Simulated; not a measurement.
The input:

```
crystal:
  lattice:
    - [2.9579766132, 0.0, 0.0]
    - [-1.4789883066, 2.5616828908, 0.0]
    - [0.0, 0.0, 5.1561884759]
  atoms:
    - { symbol: Mg, position: [0.0, 0.0, 0.0] }
    - { symbol: Mg, position: [0.0, 0.0, 0.5] }
    - { symbol: O, position: [0.3333333333, 0.6666666667, 0.75] }
    - { symbol: O, position: [0.6666666667, 0.3333333333, 0.25] }
basis:
  ecutwfc: 420
kpoints:
  mp_grid: { grid: [12, 12, 6] }
  band_path:
    path:
      - [[0.0, 0.0, 0.0], [0.5, 0.0, 0.0], [0.33333333, 0.33333333, 0.0], [0.0, 0.0, 0.0], [0.0, 0.0, 0.5], [0.5, 0.0, 0.5], [0.33333333, 0.33333333, 0.5], [0.0, 0.0, 0.5]]
      - [[0.5, 0.0, 0.5], [0.5, 0.0, 0.0]]
      - [[0.33333333, 0.33333333, 0.5], [0.33333333, 0.33333333, 0.0]]
    npoints: 14
hamiltonian:
  xc: pbe
scf:
  occupations: { method: gaussian, width: 0.02 }
  n_extra_bands: 10
output:
  forces: true
  stress: true
  eigenvalues: true
  populations: true
  dos: { projected: true, de: 0.02, nscf_kmesh: { grid: [18, 18, 9] } }
  bader: true
  write_density: true
  write_potential: true
  elf: true
  volumetric_format: npy
```

Command:
```bash
dft run input.yaml --threads 1 --pin off --max-ram 2048MiB --backend cpu --events-out ev --progress --plain --runs-dir out
```

What does the calculation give for the electronic structure? The path is Γ–M–K–Γ–A–L–H–A|L–M|H–K.

An insulator. The gap along this path is 4.13 eV and direct: both edges lie at Γ. Two bands meet at the valence-band top at Γ: it is doubly degenerate (spin aside). By projected weight, the top eV of the valence band is O almost alone. The tallest peak in the window is at −3.1 eV; by projected weight it is O almost alone.

The structure is an invented one, so it need not be a known or stable phase.

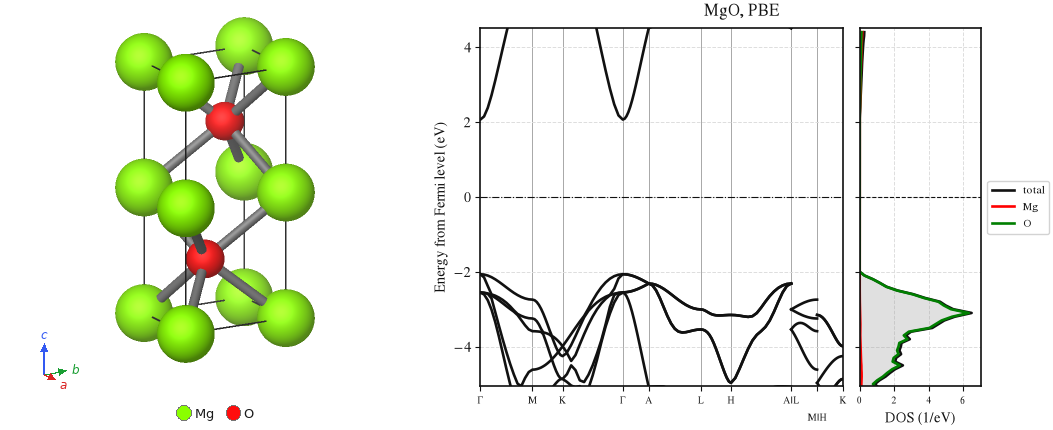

Band structure and density of states, beside the structure. Energies are counted from the Fermi level. The partial curves are projected on Löwdin-orthogonalised atomic shells.

The PBE single point behind this (4 atoms in its input) took 26 s on one thread of Arm Neoverse V1, with a peak memory of 0.34 GiB. The host was shared, so the time is rough. The program was a development build.
